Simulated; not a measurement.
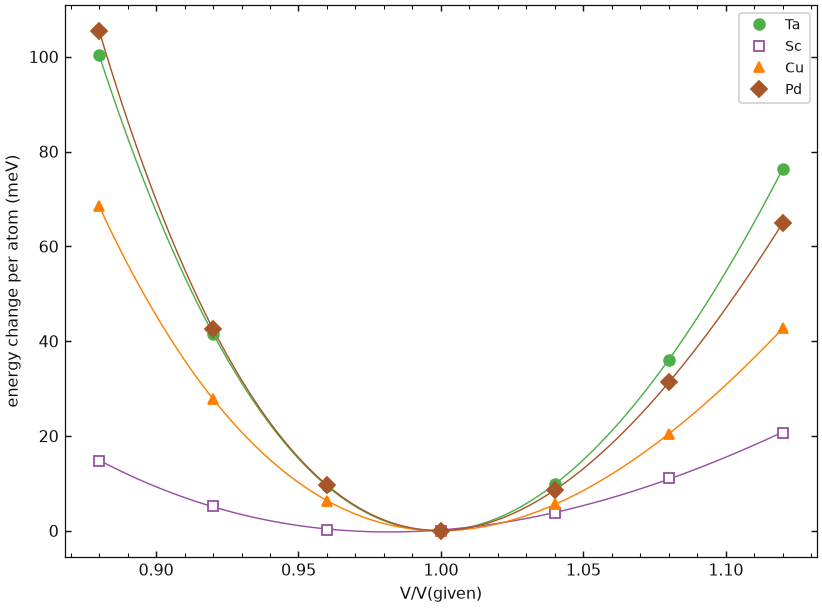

The figure shows the energy change per atom against V/V(given), with one curve for each element, for Cu, Pd, Sc and Ta (all in space group Fd-3m (No. 227)).

How it was computed, with an electronic-structure code: plane-wave DFT, scalar-relativistic PAW made under PBE with cores redone for the functional, no dispersion; the given relaxed cell is scaled uniformly, energy at zero smearing counts from the unscaled cell, pressure at the given Fermi-Dirac smearing is positive in compression. Level: r2SCAN, no spin polarisation.

```json
{"setting": "wave cutoff", "value": "500 eV"}
{"setting": "smearing width", "value": "0.1 eV"}
```

Settings that differ: Ta: k mesh 10×10×10; Sc: k mesh 10×10×10; Cu: k mesh 12×12×12; Pd: k mesh 11×11×11; V(given) differs: Ta 27.81 Å³/atom, Sc 32.11 Å³/atom, Cu 18.08 Å³/atom, Pd 23.63 Å³/atom.

Q: Order the curves by fitted bulk modulus, smallest first.

A: Sc 12.7, Cu 65.6, Ta 69.6, Pd 76.8 GPa.

Cost: 28 timed runs behind this (r2SCAN equation of state; inputs of 2 atoms) took 6.4 to 17 s of wall time each (median 11 s), on one thread of Intel Xeon Platinum 8259CL (Skylake/Cascade Lake). The hosts were shared with other jobs. The program was a development build.
